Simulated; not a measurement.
## Band-structure calculation, with input and output: C

- system: C (2 atoms in the cell)
- method: DFT, PBE, plane waves, PAW, no spin polarisation

The structure was built on a prototype by a generator. The geometry comes from this level: r2SCAN (a point of a series of strains). It belongs to a series of runs on one base structure; here: epitaxial_111 strain -3.0%.

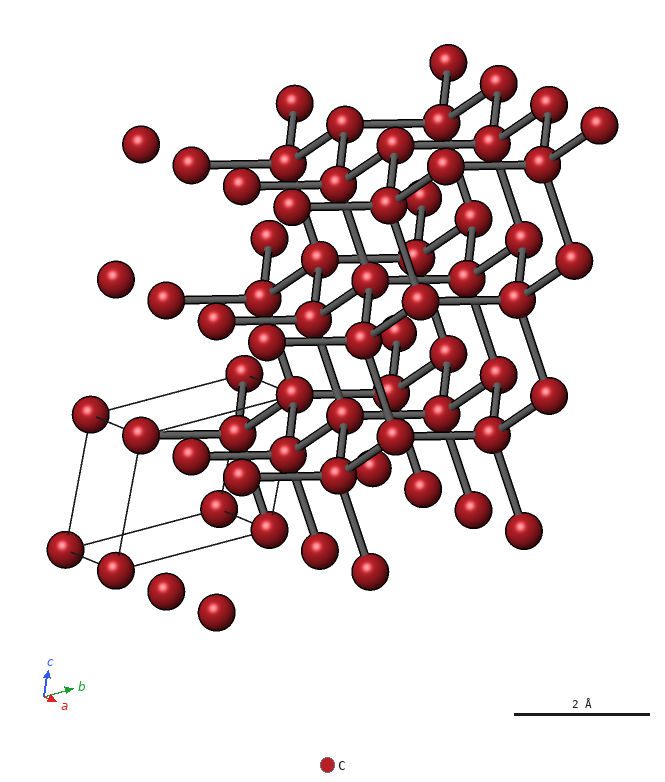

The structure as given in the input (ball-and-stick view of the reduced cell, repeated 3 × 2 × 3, seen slightly off an axis).

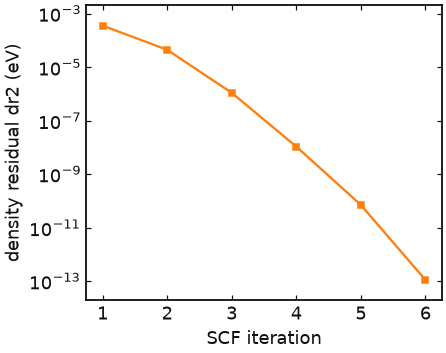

Convergence of the self-consistent field: density residual dr2 against the SCF iteration. The residual falls at every step.

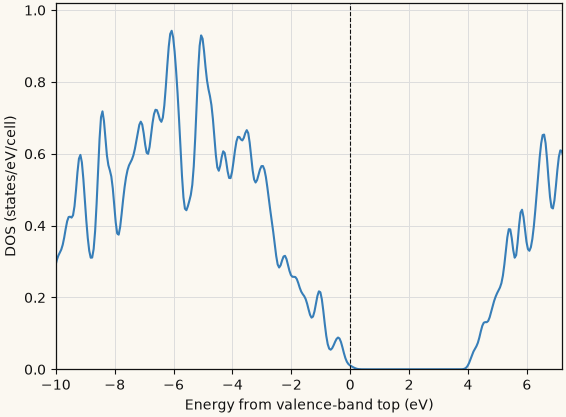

Density of states (the curve is built from the levels of the k mesh with Gaussians 0.3 eV wide, which also blur the band edges), with energies from the valence-band top. There is a gap of 4.20 eV on the k-point mesh. Small ripples come from the finite k-point mesh.

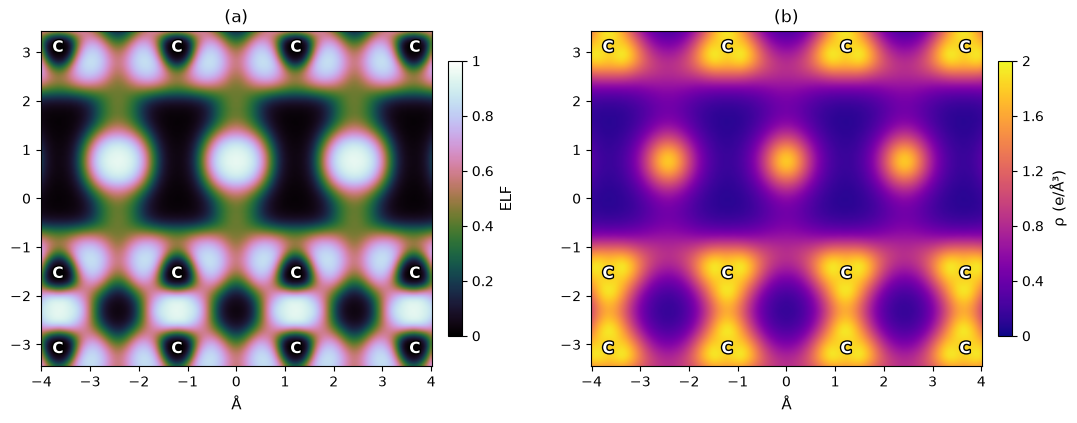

(a) electron localisation function; (b) valence electron density on the (100) plane of the conventional cell. The section cuts through C sites. C–C (1.54 Å): ρ is about 1.6 e/Å³ halfway; the ELF peaks at about 0.95 between the atoms, which marks localised, shared-pair bonding. Away from the nuclei the density in this plane falls to 0.1 e/Å³ at its lowest. In a PAW calculation such maps are meaningful between the atoms, not at the nuclei.

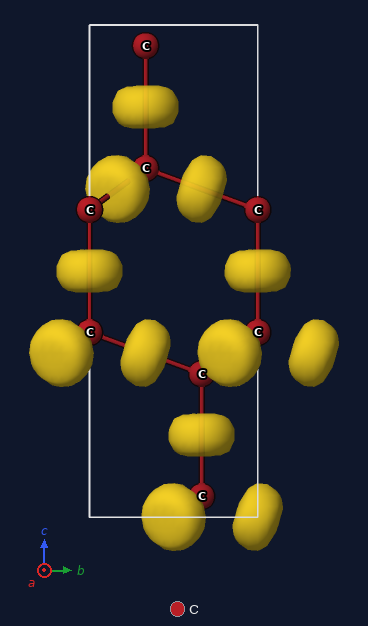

Isosurface of the electron localisation function at 0.8 (yellow), seen along the a axis. Core shells and regions of very low density are left out. Sticks mark near contacts. The outline is the cell set on symmetry axes. Values along some short contacts: C–C (1.50 Å): the ELF peaks at about 0.95 between the atoms (localised, shared-pair bonding). C–C (1.54 Å): the ELF peaks at about 0.95 between the atoms, which marks a covalent bond.

The input and output of the run follow.

Input
```yaml
crystal:
  lattice:
    - [0.0392608608, 1.765981279, 1.765981279]
    - [1.765981279, 0.0392608608, 1.765981279]
    - [1.765981279, 1.765981279, 0.0392608608]
  atoms:
    - { symbol: C, position: [0.0002892538, 0.0002892538, 0.0002892538] }
    - { symbol: C, position: [0.2497107462, 0.2497107462, 0.2497107462] }
kpoints:
  mp_grid: { grid: [12, 12, 12] }
  band_path:
    path:
      - [0.0, 0.0, 0.0]
      - [0.5, 0.0, 0.5]
      - [0.625, 0.25, 0.625]
      - [0.375, 0.375, 0.75]
      - [0.5, 0.5, 0.5]
      - [0.5, 0.25, 0.75]
      - [-0.005208, 0.376302, 0.376302]
    npoints: 1
hamiltonian:
  xc: pbe
scf:
  occupations: { method: fermi_dirac, width: 0.02 }
  n_extra_bands: 4
output:
  forces: true
  stress: true
  eigenvalues: true
  write_density: true
  write_potential: true
  elf: true
  volumetric_format: npy
```

Run as:
```bash
dft run input.yaml --threads 2 --pin off --max-ram 29491MiB --backend cpu --events-out ev --progress --plain --runs-dir out
```

Log
```
scf.n_extra_bands = 4 over 4 filled bands (N_el = 8.0): the run solves 8 bands
Engine: dft, x86_64-unknown-linux-gnu
Pseudopotentials: kind: paw
Pseudopotential: C, paw, valence charge 4, recommended cutoff 420 eV (normal), C.paw
Functional definition: PBE
  parameter kappa = 0.804
  parameter beta = 0.06672455060314922
  exchange = pbe_x(kappa = kappa, mu = beta*pi^2/3)
  correlation = pbe_c(beta = beta)
Crystal: 2 atoms, lattice volume = 10.648 Å³
Basis set: ecut = 420 eV, 193 PW (Γ), exchange–correlation on 36×36×36 points (8 copies of the dense FFT grid, shifted against one another)
Bands: 8, of which v1, the nominal top of the filled ones, is band 4 counted from 1 (3 counted from 0)
Symmetry: 12 space group operations
Space group: R-3m (ITA 166), of the structure as read, at distance tolerance 2.2e-5 Å
k-points: 189 of 1728
Non-local potential: C, projectors of the file, l = 0: 2, l = 1: 2, l = 2: 1
PAW form: soft (Blöchl's): semilocal exchange-correlation on the pseudo side does not see the compensation charge
PAW one-centre angular grid: C, 110 points (default); XC on 64 Gauss nodes
Initial density: superposition of atomic densities (neutral atoms: chi_scale 0, normalization atom), corrected by the library's trained network
Initial wavefunctions: pseudopotential atomic-orbital guess
Functional: x = pbe(κ = 0.804, μ = 0.2195149727645171), c = pbe(β = 0.06672455060314922)
SCF iter   1: F=—  HF=-501.510860 eV  |F-HF|=—  |Δ(HF+E_count)|=         —  Δρ=2.99e-3  dr2=3.53e-4  ethr=1.77e-3  ⟨swp⟩=5.3  Hψ=10075  notcnv=0
preconditioner: auto → none  [insulator: Δε(μ)=4.195 eV  Ē_g=20.572 eV  σ=0.020 eV  W_gap=1.00  n_scr=0 (ndim 8)  ℏωp=32.2 eV  f_vac=0.000  D(μ)=0.00/eV (n_scr^D=0)  ε∞_Penn≈3.4]
SCF iter   2: F=—  HF=-501.511016 eV  |F-HF|=—  |Δ(HF+E_count)|=   1.55e-4  Δρ=1.28e-3  dr2=4.42e-5  ethr=4.41e-6  ⟨swp⟩=2.6  Hψ=3960  notcnv=0
SCF iter   3: F=—  HF=-501.511102 eV  |F-HF|=—  |Δ(HF+E_count)|=   8.58e-5  Δρ=2.31e-4  dr2=1.09e-6  ethr=5.52e-7  ⟨swp⟩=2.6  Hψ=2326  notcnv=0
iter 4 did not close the SCF: its close was put off for the readings that it lacked (scf_convergence_deferred on its scf_iter line)
SCF iter   4: F=-501.511105 eV  HF=-501.511105 eV  |F-HF|=8.60e-10  |Δ(HF+E_count)|=   3.42e-6  Δρ=1.33e-5  dr2=1.07e-8  ethr=1.36e-8  ⟨swp⟩=2.3  Hψ=2184  notcnv=0
iter 5 did not close the SCF: its close was put off for the readings that it lacked (scf_convergence_deferred on its scf_iter line)
SCF iter   5: F=-501.511105 eV  HF=-501.511105 eV  |F-HF|=1.56e-10  |Δ(HF+E_count)|=   2.54e-9  Δρ=1.46e-6  dr2=7.06e-11  ethr=1.33e-10  ⟨swp⟩=2.5  Hψ=2246  notcnv=0
SCF iter   6: F=-501.511105 eV  HF=-501.511105 eV  |F-HF|=5.68e-14  |Δ(HF+E_count)|=  1.82e-10  Δρ=4.62e-8  dr2=1.12e-13  ethr=1.00e-12  ⟨swp⟩=3.7  Hψ=6112  notcnv=0
SCF 1 converged in 6 iterations: F = -501.511105 eV  dr2 = 1.12e-13
  greatest PAW one-centre occupation: 0.655 electrons in one spin orbital (limit 2), on the C atom at site 1 (counted from 0), in its partial waves of l = 0
NSCF: frozen V_eff on 7 k-points
SCF converged after 6 iterations
Free energy (F): -501.511105 eV
Harris-Foulkes:  -501.511105 eV  (|F-HF|=5.68e-14)
Internal energy: -501.511105 eV  (E = F + TS)
E sigma→0 (E₀):  -501.511105 eV
Fermi energy:    16.627572 eV
--- Per-component energies (eV) ---
  E_band       = 40.890144
  E_kinetic    = 189.060973
  E_local      = -117.949251  (includes V_loc(G=0)·N_el)
  E_nonlocal   = 54.161322
  E_hartree    = 25.955018
  E_xc         = -98.587796
  E_vxc        = -122.474831  (∫ρ·V_xc dr)
  E_paw        = -198.844094  (= ΣΔE_a)
  E_vpaw       = -13.818124  (= ΣTr[D̂ρ^β])
  E_aug_tail   = 0.000016  (compensation charges beyond the density's cutoff)
  E_ewald      = -355.307294
  E_smearing   = -0.000000  (= −TS)
  E_closure    = -0.000000  (closes the sum)
  Σ components = -501.511105   (vs F -501.511105, Δ=0.00e0)
--- Forces (eV/Å), atoms counted from 1 ---
  atom   1  C      0.02723060     0.02723060     0.02723060
  atom   2  C     -0.02723060    -0.02723060    -0.02723060
  max |Σ_I F_I| component: 3.47e-17 eV/Å
--- Stress (GPa, compression-positive) ---
       33.592416     -14.370024     -14.370024
      -14.370024      33.592416     -14.370024
      -14.370024     -14.370024      33.592416
  P = ⅓ Tr σ = 33.5924 GPa (335.924 kbar)
--- Band table (eV; the first three rows and the last of 189) ---
  k-point 0: bands = ["-7.8655", "14.3670", "14.5413", "14.5413", "19.5405", "20.5905", "20.5905", "29.3275"]
  k-point 1: bands = ["-7.6617", "13.2852", "14.0193", "14.1799", "20.0609", "21.0511", "21.2525", "29.4498"]
  k-point 2: bands = ["-7.0523", "10.6770", "13.2553", "13.3951", "21.1056", "22.0316", "22.3409", "29.7764"]
  k-point 188: bands = ["-2.1937", "0.3872", "11.8463", "11.8463", "23.4465", "23.4465", "25.0094", "30.8309"]
```

File bands.tsv
```
# k_distance	band_0	band_1	band_2	band_3	band_4	band_5	band_6	band_7
# fermi_ev = 16.627572
# lock_threshold_ev = 1e-6
# [0, 0, 0] at k_distance = 0.000000
# [0.5, 0, 0.5] at k_distance = 1.799619
# [0.625, 0.25, 0.625] at k_distance = 2.428810
# [0.375, 0.375, 0.75] at k_distance = 3.542959
# [0.5, 0.5, 0.5] at k_distance = 4.657109
# [0.5, 0.25, 0.75] at k_distance = 5.943618
# [-0.005208, 0.376302, 0.376302] at k_distance = 7.820941
# levels_relative_to = fermi_ev
# free_energy_ev = -501.511105
# largest_residual_norms_ev = 1.453e-4 3.968e-4 1.431e-4 2.770e-4 9.090e-4 1.065e-3 1.398e-3 8.073e-4
0.000000	-24.493076	-2.260579	-2.086301	-2.086301	2.912928	3.962888	3.962888	12.699976
1.799619	-15.483302	-15.261628	-9.073675	-8.588242	2.297378	3.236999	15.568573	15.585175
2.428810	-15.771262	-14.155681	-12.127904	-7.634839	4.134114	8.463775	13.008995	14.499168
3.542959	-15.771262	-14.155681	-12.127904	-7.634839	4.134114	8.463775	13.008995	14.499168
4.657109	-18.821222	-16.240330	-4.781254	-4.781254	6.818913	6.818913	8.381800	14.203299
5.943618	-14.762550	-14.178790	-11.046868	-10.999607	8.387650	9.015506	10.606689	11.539396
7.820941	-19.098994	-11.133860	-8.506417	-8.041562	2.077524	4.761202	13.815573	13.890166
```

File rho_z.tsv
```
# z_ang	rho[e/angstrom^3]
# format = dft-planar-average/11
# lattice	0.039260861	1.765981279	1.765981279
# lattice	1.765981279	0.039260861	1.765981279
# lattice	1.765981279	1.765981279	0.039260861
# sites	2
# site	6	0.001032990	0.001032990	0.001032990
# site	6	0.891772865	0.891772865	0.891772865
0.000000	9.924270e-1
0.138766	1.098885e0
0.277531	1.151972e0
0.416297	1.133728e0
0.555063	1.050475e0
0.693829	9.289348e-1
0.832594	8.000544e-1
0.971360	6.834024e-1
1.110126	5.854754e-1
1.248892	5.085927e-1
1.387657	4.565596e-1
1.526423	4.334279e-1
1.665189	4.411946e-1
1.803955	4.791867e-1
1.942720	5.442074e-1
2.081486	6.319642e-1
2.220252	7.395757e-1
2.359018	8.638196e-1
```

File v_z.tsv
```
# z_ang	v_es[eV]	v_tot[eV]
# format = dft-planar-average/11
# xc	pbe
# density_cutoff_ev	1680
# datasets	C=:simpson_from_first_knot:soft
# lattice	0.039260861	1.765981279	1.765981279
# lattice	1.765981279	0.039260861	1.765981279
# lattice	1.765981279	1.765981279	0.039260861
# sites	2
# site	6	0.001032990	0.001032990	0.001032990
# site	6	0.891772865	0.891772865	0.891772865
0.000000	-4.546806e0	-1.992467e1
0.138766	-6.445930e0	-2.229626e1
0.277531	-7.268273e0	-2.331888e1
0.416297	-6.994981e0	-2.297913e1
0.555063	-5.623429e0	-2.127152e1
0.693829	-3.260911e0	-1.830466e1
0.832594	-3.088418e-1	-1.453609e1
0.971360	2.882292e0	-1.044406e1
1.110126	6.148082e0	-6.323439e0
1.248892	9.112286e0	-2.634944e0
1.387657	1.123045e1	4.091362e-3
1.526423	1.212861e1	1.143364e0
1.665189	1.183531e1	7.684059e-1
1.803955	1.031080e1	-1.145532e0
1.942720	7.700536e0	-4.388249e0
2.081486	4.522681e0	-8.364304e0
2.220252	1.265956e0	-1.251224e1
2.359018	-1.828886e0	-1.648410e1
```

Summary

- outcome: converged
- space group (tolerance 0.01 Å): R-3m (166)
- electrons treated: 8
- free energy: −501.5111 eV
- Fermi energy: 16.628 eV
- gap on the k-point mesh: 4.20 eV
- pressure: 33.59 GPa
- largest force (length of the vector): 0.047 eV/Å
- hardware: 2 threads of AMD EPYC (Zen 3), 1656 GiB of memory available, shared host
- wall time: 0.85 s (CPU time 1.5 s)
- peak memory: 0.41 GiB

Remarks

The cell is under a pressure of 34 GPa at this level, so it is not at its volume of zero pressure.
